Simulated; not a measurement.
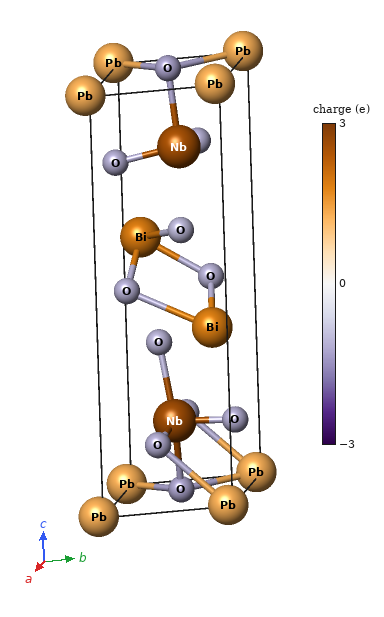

The crystal in a ball-and-stick representation, seen slightly off an axis. The cell (the run's own, in a reduced setting) is outlined; an atom on or near a face, edge or corner is repeated at each equivalent position. The atoms of this Nb2Bi2PbO9 cell are coloured by their Bader charge.

Method used: unnamed code, DFT, PAW plane waves, PBE. It ran with 420 eV cutoff, k-points about 0.32 Å⁻¹ apart, Fermi-Dirac smearing of 0.1 eV, no spin polarisation.

Which atoms are positive and which negative?

Most positive: Nb; most negative: O. Charges: about Nb +2.5 to +2.6 e; Bi +1.8 to +1.9 e; Pb +1.3 e; O -1.2 to -1.0 e.

Note that this is a known structure type with the cell strained and the atoms shaken on purpose, and that it hasn't been relaxed. It was run through an electronic-structure code as a DFT input.

At this level of theory the cell isn't at rest (stretched, at -8 GPa and force components up to 4.8 eV/Å), so its distances can differ from those at equilibrium, the more so the softer the solid.

Timing: the run behind this (14 atoms in its input) took 98 s of wall time on 2 threads (processor not recorded). The program was a development build.
